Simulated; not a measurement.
# C: geometry relaxation (part 1 of 2)

The run: geometry relaxation of C (Cmme, 6 atoms in the cell). Method and program: DFT PBE, scalar-relativistic, plane waves, PAW, no spin polarisation.

The structure was made by a generator, so it may or may not be a known phase. Figures and captions count atoms from 1; the log counts them from 0 in places.

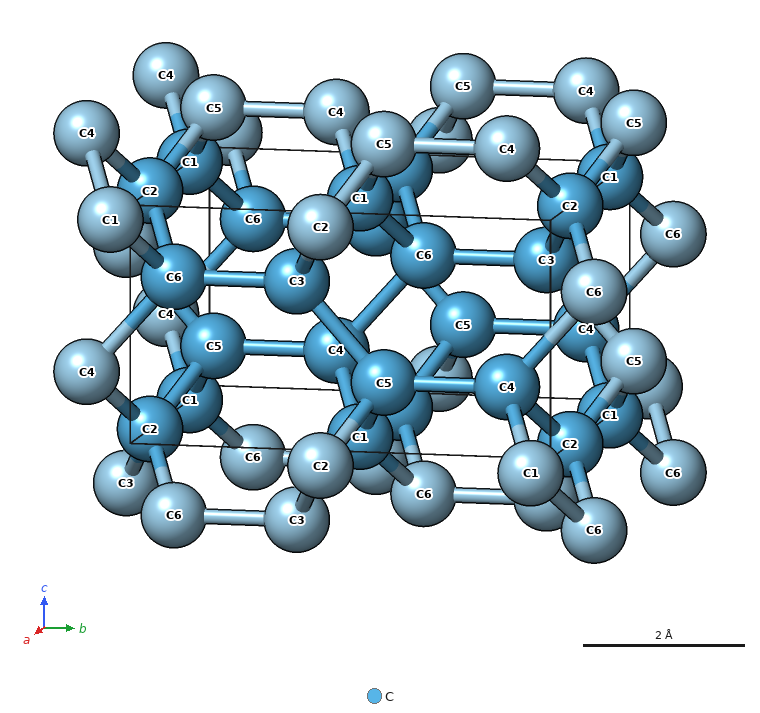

**Figure 1.** The input geometry (ball-and-stick view of the cell 2 times as large as that of the calculation, set on its symmetry axes, seen slightly off an axis; neighbours outside the cell are drawn fainter; atoms are numbered from 1 in the order of the input). Near neighbours in the crystal (not all of them lie inside the picture): C has 4 C at 1.55 to 1.67 Å.

Input
```yaml
crystal:
  lattice:
    - [2.2733841376, -2.6895695196, 0.0]
    - [2.2733841376, 2.6895695196, 0.0]
    - [0.0, 0.0, 3.0186138646]
  atoms:
    - { symbol: C, position: [0.25, 0.25, 0.0] }
    - { symbol: C, position: [0.75, 0.75, 0.0] }
    - { symbol: C, position: [0.6038142637, 0.3961857363, 0.7057519486] }
    - { symbol: C, position: [0.1038142637, 0.8961857363, 0.2942480514] }
    - { symbol: C, position: [0.3961857363, 0.6038142637, 0.2942480514] }
    - { symbol: C, position: [0.8961857363, 0.1038142637, 0.7057519486] }
basis:
  ecutwfc: 420
kpoints:
  mp_grid: { grid: [8, 8, 10] }
hamiltonian:
  xc: pbe
scf:
  occupations: { method: gaussian, width: 0.02 }
output:
  forces: true
  stress: true
  eigenvalues: true
  write_density: true
  write_potential: true
  elf: true
  volumetric_format: npy
relax:
  adjacent_minimum: "off"
  f_tol: 0.01
  max_steps: 80
  cell: { stress_tol: 0.05 }
```

Hardware: 1 thread of Arm Neoverse V1, 24 GiB of memory available, shared host.

Run as:
```bash
dft run input.yaml --threads 1 --pin off --max-ram 2560MiB --backend cpu --events-out ev --progress --plain --runs-dir out
```

What the program printed
```
Engine: dft, aarch64-unknown-linux-gnu
Pseudopotentials: kind: paw
Pseudopotential: C, paw, valence charge 4, recommended cutoff 420 eV (normal), C.paw
Functional definition: PBE
  parameter kappa = 0.804
  parameter beta = 0.06672455060314922
  exchange = pbe_x(kappa = kappa, mu = beta*pi^2/3)
  correlation = pbe_c(beta = beta)
Crystal: 6 atoms, lattice volume = 36.914 Å³
Basis set: ecut = 420 eV, 713 PW (Γ), exchange–correlation on 48×48×48 points (8 copies of the dense FFT grid, shifted against one another)
Bands: 18, of which v1, the nominal top of the filled ones, is band 12 counted from 1 (11 counted from 0)
Symmetry: 8 space group operations
Space group: Cmme (ITA 67), of the structure as read, at distance tolerance 3.3e-5 Å
k-points: 126 of 640
Non-local potential: C, projectors of the file, l = 0: 2, l = 1: 2, l = 2: 1
PAW form: soft (Blöchl's): semilocal exchange-correlation on the pseudo side does not see the compensation charge
PAW one-centre angular grid: C, 110 points (default); XC on 64 Gauss nodes
Initial density: superposition of atomic densities (neutral atoms: chi_scale 0, normalization atom), corrected by the library's trained network
Initial wavefunctions: pseudopotential atomic-orbital guess
Functional: x = pbe(κ = 0.804, μ = 0.2195149727645171), c = pbe(β = 0.06672455060314922)
SCF iter   1: F=—  HF=-1499.971895 eV  |F-HF|=—  |Δ(HF+E_count)|=         —  Δρ=9.70e-3  dr2=2.58e-2  ethr=1.77e-3  ⟨swp⟩=6.4  Hψ=11556  notcnv=0
preconditioner: auto → none  [insulator: Δε(μ)=1.155 eV  Ē_g=15.305 eV  σ=0.020 eV  W_gap=1.00  n_scr=8 (ndim 8)  ℏωp=29.9 eV  f_vac=0.000  D(μ)=0.00/eV (n_scr^D=0)  ε∞_Penn≈4.8]
SCF iter   2: F=—  HF=-1499.966773 eV  |F-HF|=—  |Δ(HF+E_count)|=   5.12e-3  Δρ=3.78e-3  dr2=2.26e-3  ethr=1.08e-4  ⟨swp⟩=2.6  Hψ=4459  notcnv=0  defer=198
SCF iter   3: F=—  HF=-1499.967096 eV  |F-HF|=—  |Δ(HF+E_count)|=   3.23e-4  Δρ=8.72e-4  dr2=8.06e-5  ethr=9.42e-6  ⟨swp⟩=2.8  Hψ=4010  notcnv=0  defer=198
SCF iter   4: F=—  HF=-1499.967120 eV  |F-HF|=—  |Δ(HF+E_count)|=   2.43e-5  Δρ=9.85e-5  dr2=1.28e-6  ethr=3.36e-7  ⟨swp⟩=2.5  Hψ=3584  notcnv=0  defer=198
iter 5 did not close the SCF: its close was put off for the readings that it lacked (scf_convergence_deferred on its scf_iter line)
SCF iter   5: F=-1499.967121 eV  HF=-1499.967121 eV  |F-HF|=5.03e-8  |Δ(HF+E_count)|=   1.12e-6  Δρ=1.66e-5  dr2=3.44e-8  ethr=5.33e-9  ⟨swp⟩=2.1  Hψ=3517  notcnv=0  defer=198
SCF iter   6: F=-1499.967121 eV  HF=-1499.967121 eV  |F-HF|=7.22e-10  |Δ(HF+E_count)|=   5.63e-8  Δρ=1.83e-6  dr2=5.22e-10  ethr=1.43e-10  ⟨swp⟩=10.3  Hψ=14684  notcnv=0
SCF 1 converged in 6 iterations: F = -1499.967121 eV  dr2 = 5.22e-10
  greatest PAW one-centre occupation: 0.649 electrons in one spin orbital (limit 2), on the C atom at site 1 (counted from 0), in its partial waves of l = 0
relax step   1: F+E_penalty+E_count = -1499.96712114 eV  Δ(F+E_penalty+E_count) = +0.000e0 eV  max|allowed force component| = 1.322e-2 eV/Å  Δτ_max = 0.0000 Å  P = +0.204 GPa  Ω = 36.914 Å³  (6 SCF iters, dr2 threshold 1.00e-7 eV, accepted)
Crystal: 6 atoms, lattice volume = 36.928 Å³
Initial density: handed on by an earlier stage of this run
Initial wavefunctions: those handed on with the density
iter 1 solved again at ethr=1.78e-8 eV; its pass at ethr=3.10e-3 eV (dr2=4.28e-6 eV) is discarded
SCF iter   1: F=—  HF=-1499.967117 eV  |F-HF|=—  |Δ(HF+E_count)|=         —  Δρ=1.18e-4  dr2=4.14e-6  ethr=1.78e-8  ⟨swp⟩=2.1  Hψ=15307  notcnv=0
preconditioner: auto → none  [insulator: Δε(μ)=1.157 eV  Ē_g=15.292 eV  σ=0.020 eV  W_gap=1.00  n_scr=8 (ndim 8)  ℏωp=29.9 eV  f_vac=0.000  D(μ)=0.00/eV (n_scr^D=0)  ε∞_Penn≈4.8]
SCF iter   2: F=—  HF=-1499.967069 eV  |F-HF|=—  |Δ(HF+E_count)|=   4.79e-5  Δρ=4.80e-5  dr2=6.18e-7  ethr=1.72e-8  ⟨swp⟩=2.1  Hψ=3713  notcnv=0
iter 3 did not close the SCF: its close was put off for the readings that it lacked (scf_convergence_deferred on its scf_iter line)
SCF iter   3: F=-1499.967069 eV  HF=-1499.967069 eV  |F-HF|=3.09e-9  |Δ(HF+E_count)|=   1.05e-7  Δρ=5.69e-6  dr2=4.96e-9  ethr=2.58e-9  ⟨swp⟩=2.2  Hψ=3808  notcnv=0
iter 4 did not close the SCF: its close was put off for the readings that it lacked (scf_convergence_deferred on its scf_iter line)
SCF iter   4: F=-1499.967069 eV  HF=-1499.967069 eV  |F-HF|=1.80e-10  |Δ(HF+E_count)|=   3.08e-9  Δρ=1.23e-6  dr2=2.44e-10  ethr=2.06e-11  ⟨swp⟩=2.8  Hψ=3745  notcnv=0
iter 5 did not close the SCF: its close was put off for the readings that it lacked (scf_convergence_deferred on its scf_iter line)
SCF iter   5: F=-1499.967069 eV  HF=-1499.967069 eV  |F-HF|=4.55e-13  |Δ(HF+E_count)|=  2.24e-10  Δρ=1.59e-7  dr2=5.49e-12  ethr=1.02e-12  ⟨swp⟩=2.2  Hψ=3724  notcnv=0
SCF iter   6: F=-1499.967069 eV  HF=-1499.967069 eV  |F-HF|=0.00e0  |Δ(HF+E_count)|=  2.27e-12  Δρ=2.90e-8  dr2=1.13e-13  ethr=1.00e-12  ⟨swp⟩=4.2  Hψ=9118  notcnv=0
SCF 2 converged in 6 iterations: F = -1499.967069 eV  dr2 = 1.13e-13
relax step   2: F+E_penalty+E_count = -1499.96706877 eV  Δ(F+E_penalty+E_count) = +5.238e-5 eV  max|allowed force component| = 5.002e-3 eV/Å  Δτ_max = 0.0002 Å  P = +0.064 GPa  Ω = 36.928 Å³  energy of the carried Pulay correction = -8.335e-5 eV  (6 SCF iters, dr2 threshold 3.32e-7 eV, accepted)
Crystal: 6 atoms, lattice volume = 36.937 Å³
iter 1 solved again at ethr=4.39e-9 eV; its pass at ethr=3.10e-3 eV (dr2=1.05e-6 eV) is discarded
SCF iter   1: F=—  HF=-1499.967072 eV  |F-HF|=—  |Δ(HF+E_count)|=         —  Δρ=5.75e-5  dr2=9.86e-7  ethr=4.39e-9  ⟨swp⟩=2.4  Hψ=14903  notcnv=0
preconditioner: auto → none  [insulator: Δε(μ)=1.157 eV  Ē_g=15.290 eV  σ=0.020 eV  W_gap=1.00  n_scr=8 (ndim 8)  ℏωp=29.9 eV  f_vac=0.000  D(μ)=0.00/eV (n_scr^D=0)  ε∞_Penn≈4.8]
SCF iter   2: F=—  HF=-1499.967025 eV  |F-HF|=—  |Δ(HF+E_count)|=   4.71e-5  Δρ=2.37e-5  dr2=1.41e-7  ethr=4.11e-9  ⟨swp⟩=2.3  Hψ=3722  notcnv=0
iter 3 did not close the SCF: its close was put off for the readings that it lacked (scf_convergence_deferred on its scf_iter line)
SCF iter   3: F=-1499.967025 eV  HF=-1499.967025 eV  |F-HF|=7.17e-10  |Δ(HF+E_count)|=   2.04e-8  Δρ=3.16e-6  dr2=1.53e-9  ethr=5.86e-10  ⟨swp⟩=2.2  Hψ=3799  notcnv=0
iter 4 did not close the SCF: its close was put off for the readings that it lacked (scf_convergence_deferred on its scf_iter line)
SCF iter   4: F=-1499.967025 eV  HF=-1499.967025 eV  |F-HF|=4.59e-11  |Δ(HF+E_count)|=  7.73e-10  Δρ=6.36e-7  dr2=6.21e-11  ethr=6.36e-12  ⟨swp⟩=2.9  Hψ=3860  notcnv=0
iter 5 did not close the SCF: its close was put off for the readings that it lacked (scf_convergence_deferred on its scf_iter line)
SCF iter   5: F=-1499.967025 eV  HF=-1499.967025 eV  |F-HF|=0.00e0  |Δ(HF+E_count)|=  5.75e-11  Δρ=7.29e-8  dr2=1.20e-12  ethr=1.00e-12  ⟨swp⟩=1.4  Hψ=2694  notcnv=0
SCF iter   6: F=-1499.967025 eV  HF=-1499.967025 eV  |F-HF|=0.00e0  |Δ(HF+E_count)|=  2.27e-13  Δρ=1.50e-8  dr2=3.93e-14  ethr=1.00e-12  ⟨swp⟩=4.2  Hψ=8887  notcnv=0
SCF 3 converged in 6 iterations: F = -1499.967025 eV  dr2 = 3.93e-14
relax step   3: F+E_penalty+E_count = -1499.96702474 eV  Δ(F+E_penalty+E_count) = +4.403e-5 eV  max|allowed force component| = 2.419e-3 eV/Å  Δτ_max = 0.0001 Å  P = +0.002 GPa  Ω = 36.937 Å³  energy of the carried Pulay correction = -1.331e-4 eV  (6 SCF iters, accepted)
Initial wavefunctions: pseudopotential atomic-orbital guess (no wavefunctions were taken with the density)
iter 1 solved again at ethr=3.53e-8 eV; its pass at ethr=3.10e-3 eV (dr2=8.47e-6 eV) is discarded
SCF iter   1: F=—  HF=-1499.967249 eV  |F-HF|=—  |Δ(HF+E_count)|=         —  Δρ=7.28e-6  dr2=2.63e-9  ethr=3.53e-8  ⟨swp⟩=4.0  Hψ=18090  notcnv=0
SCF iter   2: F=—  HF=-1499.967202 eV  |F-HF|=—  |Δ(HF+E_count)|=   4.75e-5  Δρ=3.82e-6  dr2=6.72e-10  ethr=1.09e-11  ⟨swp⟩=3.0  Hψ=4568  notcnv=0
iter 3 did not close the SCF: its close was put off for the readings that it lacked (scf_convergence_deferred on its scf_iter line)
SCF iter   3: F=-1499.967202 eV  HF=-1499.967202 eV  |F-HF|=4.55e-13  |Δ(HF+E_count)|=   1.93e-9  Δρ=4.15e-7  dr2=3.00e-11  ethr=2.80e-12  ⟨swp⟩=2.0  Hψ=3769  notcnv=0
iter 4 did not close the SCF: its close was put off for the readings that it lacked (scf_convergence_deferred on its scf_iter line)
SCF iter   4: F=-1499.967202 eV  HF=-1499.967202 eV  |F-HF|=2.73e-12  |Δ(HF+E_count)|=  7.73e-12  Δρ=1.29e-7  dr2=1.65e-12  ethr=1.00e-12  ⟨swp⟩=1.0  Hψ=2268  notcnv=0
iter 5 did not close the SCF: its close was put off for the readings that it lacked (scf_convergence_deferred on its scf_iter line)
SCF iter   5: F=-1499.967202 eV  HF=-1499.967202 eV  |F-HF|=0.00e0  |Δ(HF+E_count)|=  2.27e-12  Δρ=5.59e-8  dr2=6.10e-13  ethr=1.00e-12  ⟨swp⟩=1.0  Hψ=2268  notcnv=0
iter 6 did not close the SCF: its close was put off for the readings that it lacked (scf_convergence_deferred on its scf_iter line)
SCF iter   6: F=-1499.967202 eV  HF=-1499.967202 eV  |F-HF|=6.82e-13  |Δ(HF+E_count)|=  9.09e-13  Δρ=1.71e-8  dr2=7.24e-14  ethr=1.00e-12  ⟨swp⟩=1.0  Hψ=2268  notcnv=0
SCF iter   7: F=-1499.967202 eV  HF=-1499.967202 eV  |F-HF|=2.27e-13  |Δ(HF+E_count)|=  2.27e-13  Δρ=3.34e-9  dr2=1.48e-15  ethr=1.00e-12  ⟨swp⟩=3.1  Hψ=7336  notcnv=0
SCF 4 converged in 7 iterations: F = -1499.967202 eV  dr2 = 1.48e-15
relax step   4: F+E_penalty+E_count = -1499.96720150 eV  Δ(F+E_penalty+E_count) = -1.768e-4 eV  max|allowed force component| = 2.404e-3 eV/Å  Δτ_max = 0.0000 Å  P = +0.008 GPa  Ω = 36.937 Å³  stress off target by 3.83e-2 GPa  SCF on the basis re-selected at this cell (its energy is not comparable with the rows above)  (7 SCF iters)
```

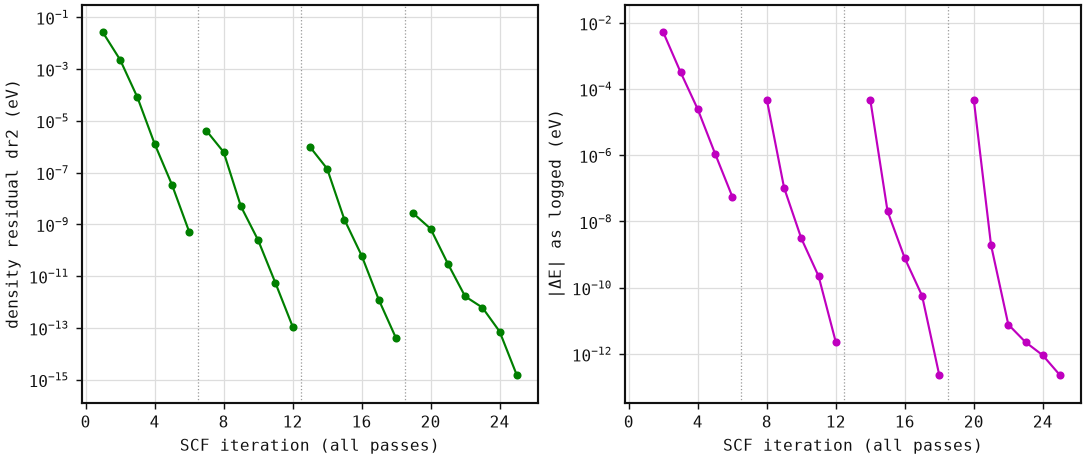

**Figure 2.** Convergence of the self-consistent field: density residual dr2 and size of the energy change against the SCF iteration. The dotted lines part the SCF passes of the relaxation: geometry steps, rejected trials and re-solves on a re-selected basis. The passes take 6, 6, 6 and 7 iterations.

Time and hardware: the PBE cell relaxation behind this (6 atoms in its input) took 22 s of wall time on one thread of Arm Neoverse V1. The machine was shared, so the time is rough. The program was a development build.
